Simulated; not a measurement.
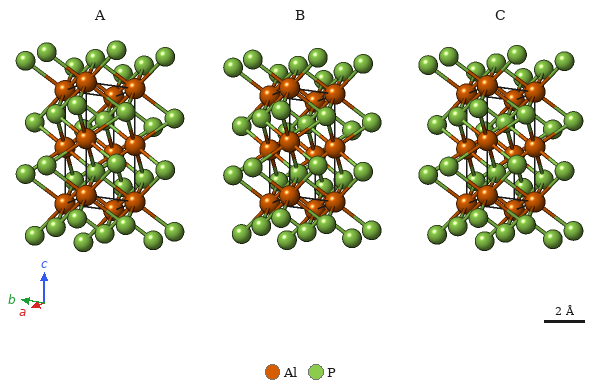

3 geometries from one relaxation of solid AlP (built on the NiAs type), in shuffled order. A ball-and-stick model of the cell of the calculation, seen from a free direction.

All numbers below come from DFT, PBE, plane waves, PAW. Settings: plane-wave cutoff 420 eV; k-point mesh 12 × 12 × 4; occupations fermi dirac; smearing width 0.02 eV; no spin polarisation; cell and atoms relaxed; force threshold 0.005 eV/Å.

### Put them in the order of the run, from the start to the converged end.

B, C, A. They are steps 0, 1, 7, at +0.903 eV per cell of the calculation, +0.143 eV per cell of the calculation relative to the last. The atoms keep their places relative to the cell (all moves are under 0.005 Å). The volume changes by +21.1 %, with a = b 3.361 → 3.610 Å (+7.4 %), c 5.479 → 5.754 Å (+5.0 %). Among the contacts that change: Al–P 2.375 → 2.532 Å. The space group stays P6_3/mmc (No. 194). Over 5 accepted moves (7 points after the start) the energy falls by 0.903 eV per cell of the calculation. All forces vanish by symmetry, so only the cell relaxes. Pressure: 29.82 GPa at the start and −0.01 GPa at the end. At 2 points the geometry stayed and the basis and grid were re-selected for the new cell (energy shift of 9.9 meV per cell of the calculation at most each time).

The PBE relaxation behind this (4 atoms in its input) took 15 s (wall time) on 2 threads (processor not recorded). Launch command: `dft run input.yaml --threads 2 --pin off --max-ram 2211MiB --backend cpu --events-out ev --progress --plain --runs-dir out`. The program was a development build.
